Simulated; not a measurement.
# Calculations on NbP

**1. Relaxation**

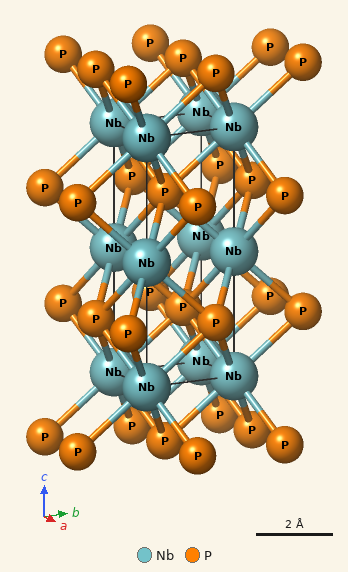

This is the input geometry for a relaxation of crystalline NbP (built on the NiAs type). A ball-and-stick model of the cell of the calculation, seen slightly off an axis.

Case: volume × 0.980.

Method: DFT PBE, scalar-relativistic, plane waves, PAW.

Input file:
```yaml
crystal:
  lattice:
    - [3.2940310374, 0.0, 0.0]
    - [-1.6470155187, 2.8527145592, 0.0]
    - [0.0, 0.0, 6.6713201046]
  atoms:
    - { symbol: Nb, position: [0.0, 0.0, 0.0] }
    - { symbol: Nb, position: [0.0, 0.0, 0.5] }
    - { symbol: P, position: [0.3333333333, 0.6666666667, 0.25] }
    - { symbol: P, position: [0.6666666667, 0.3333333333, 0.75] }
basis:
  ecutwfc: 420
  ecutrho_ratio: 4
kpoints:
  mp_grid: { grid: [10, 10, 8] }
hamiltonian:
  xc: pbe
scf:
  occupations: { method: gaussian, width: 0.05 }
output:
  forces: true
  stress: true
  eigenvalues: true
relax:
  f_tol: 0.01
  max_steps: 40
  cell: { stress_tol: 0.1, fix: [volume] }
```

Command:
```bash
dft run input.yaml --threads 2 --pin off --max-ram 2662MiB --backend cpu --events-out ev --progress --plain --runs-dir out
```

> What does the optimiser find from here?

The energy falls by 0.3 meV per atom in 2 accepted moves (3 points after the start). All forces vanish by symmetry, so only the cell relaxes. The pressure goes from 3.97 to 3.69 GPa. At 1 point the geometry stayed and the basis and grid were re-selected for the new cell (energy shift of less than 0.05 meV per atom at most each time). No atom moves by more than 0.005 Å relative to the cell. The drawn cell changes at constant volume: a = b 3.294 → 3.286 Å (−0.3 %), c 6.671 → 6.706 Å (+0.5 %). The space group stays P6_3/mmc (No. 194). The run took 10 s on 2 threads of Arm Neoverse V2, on a shared host, peak memory 0.39 GiB.

The structure at the end:

```
CELL_PARAMETERS angstrom
3.28562 0.00000 0.00000
-1.64281 2.84543 0.00000
0.00000 0.00000 6.70552
ATOMIC_POSITIONS crystal
Nb 0.00000 0.00000 0.00000
Nb 0.00000 0.00000 0.50000
P 0.33333 0.66667 0.25000
P 0.66667 0.33333 0.75000
```

**2. Relaxation**

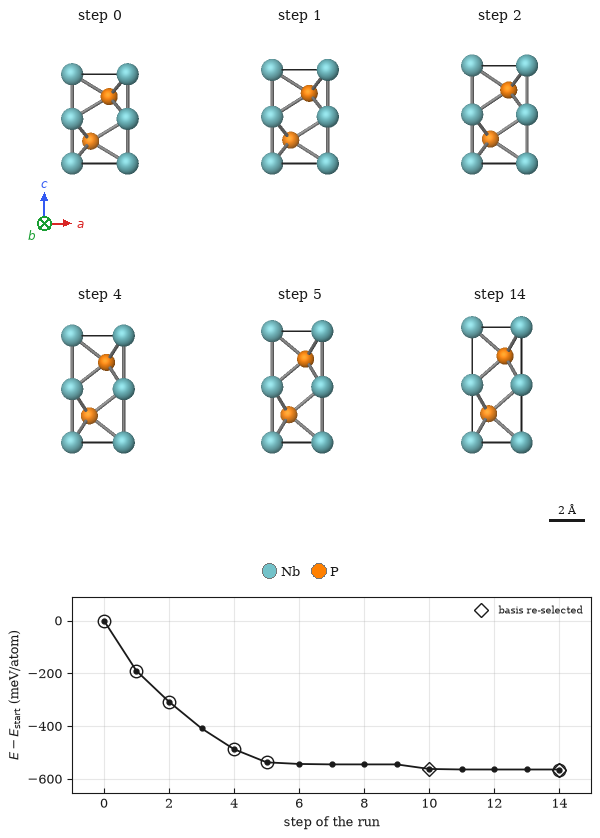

Frames of a relaxation of crystalline NbP (built on the NiAs type), marked on the history of the run. Style: ball-and-stick. Shown: the cell of the calculation, along the b axis.

Theory: DFT PBE, scalar-relativistic, plane waves, PAW. Set-up: plane-wave cutoff 420 eV; k-point mesh 10 × 10 × 8; occupations gaussian; smearing width 0.05 eV; no spin polarisation; cell and atoms relaxed; force threshold 0.01 eV/Å; at most 60 steps.

**What happens along the run?**

The atoms keep their places relative to the cell (all moves are under 0.005 Å). The drawn cell changes as follows: a = b 3.732 → 3.316 Å (−11.1 %), c 5.201 → 6.716 Å (+29.1 %); the volume changes by +2.0 %. Near-neighbour distances that change, for instance: Nb–Nb 2.600 → 3.358 Å, Nb–P 2.516 → 2.547 Å. Bond angles that change, for instance: Nb–P–Nb 62.2° → 82.5°, P–Nb–P 84.3° → 98.7°, P–Nb–P 95.7° → 81.3°. The space group stays P6_3/mmc (No. 194). After 12 accepted moves (14 points after the start) the energy has fallen by 564 meV per atom. All forces vanish by symmetry, so only the cell relaxes. Pressure: 21.76 GPa at the start and 0.00 GPa at the end. The SCF was repeated twice at an unchanged geometry on a basis and grid sized afresh for the cell, which shifted the energy by 17.3 meV per atom at most. Energy changes below include the shifts from bases selected anew. From step 0 to 1: volume +5.3 %, energy −191 meV per atom. From step 1 to 2: volume +1.8 %, energy −117 meV per atom. From step 2 to 4: volume −3.6 %, energy −180 meV per atom. From step 4 to 5: volume −1.5 %, energy −49.7 meV per atom. From step 5 to 14: volume +0.2 %, energy −27.2 meV per atom.

| step | E − E(0), meV/atom | pressure, GPa | volume, Å³/atom | note |
| --- | --- | --- | --- | --- |
| 0 | 0.00 | 21.76 | 15.680 |  |
| 1 | -190.63 | 7.72 | 16.514 |  |
| 2 | -307.56 | 1.54 | 16.804 |  |
| 3 | -408.53 | 2.17 | 16.444 |  |
| 4 | -487.52 | 1.84 | 16.197 |  |
| 5 | -537.22 | 1.56 | 15.954 |  |
| 6 | -543.46 | 0.53 | 15.845 |  |
| 7 | -545.07 | -0.08 | 15.947 |  |
| 8 | -545.10 | 0.11 | 15.941 |  |
| 9 | -545.10 | 0.00 | 15.948 |  |
| 10 | -562.40 | 1.17 | 15.948 | same geometry, new basis |
| 11 | -564.35 | 0.20 | 15.986 |  |
| 12 | -564.43 | 0.00 | 15.995 |  |
| 13 | -564.43 | 0.00 | 15.992 |  |
| 14 | -564.44 | 0.00 | 15.992 | same geometry, new basis |

**3. Distortion**

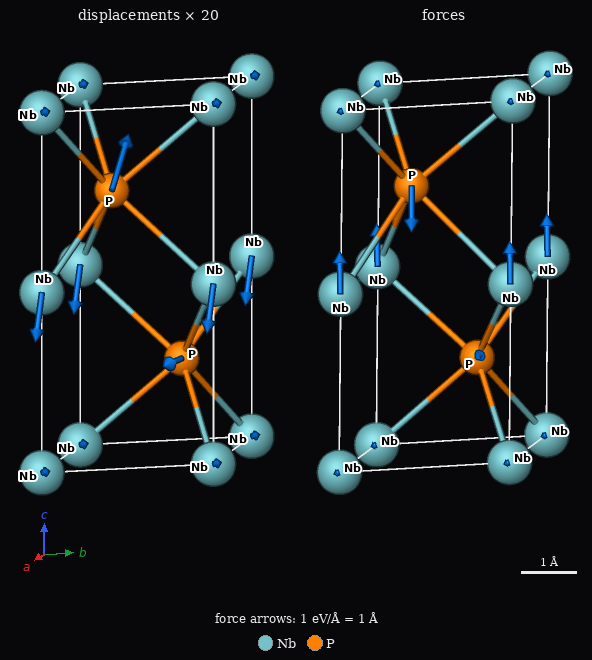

Left: solid NbP (built on the NiAs type), with blue arrows for the displacements applied to it (without the part that the change of the cell carries along). Right: the displaced structure with the computed forces. Besides, the cell is strained by +1.0 % along [2 3 2], −0.9 % roughly along [3 3 −1], −1.6 % roughly along [3 −3 1] (volume −1.5 %). A ball-and-stick model of the cell of the calculation, seen slightly off an axis.

Theory: DFT PBE, scalar-relativistic, plane waves, PAW. (plane-wave cutoff 420 eV; k-point mesh 10 × 10 × 8; occupations gaussian; smearing width 0.05 eV; no spin polarisation)

> How do the forces relate to the distortion?

Atoms are displaced by up to 0.07 Å (root mean square over those that move 0.04 Å) relative to the cell. No relaxation follows. Energy change: +19.4 meV per atom. The pressure goes from 0.0 to 3.0 GPa. The principal stresses (compression positive) are 7.0 GPa roughly along [2 2 −1], 3.4 GPa roughly along [3 −1 0], −1.6 GPa along [1 2 1]. The largest force is 0.92 eV/Å, on a P atom. The forces mostly point back along the displacements (cosine −0.94). Among the bonded contacts that change: Nb–P 2.547 → 2.471 to 2.648 Å. The space group (tolerance 0.01 Å) goes from P6_3/mmc (No. 194) to P1 (No. 1).
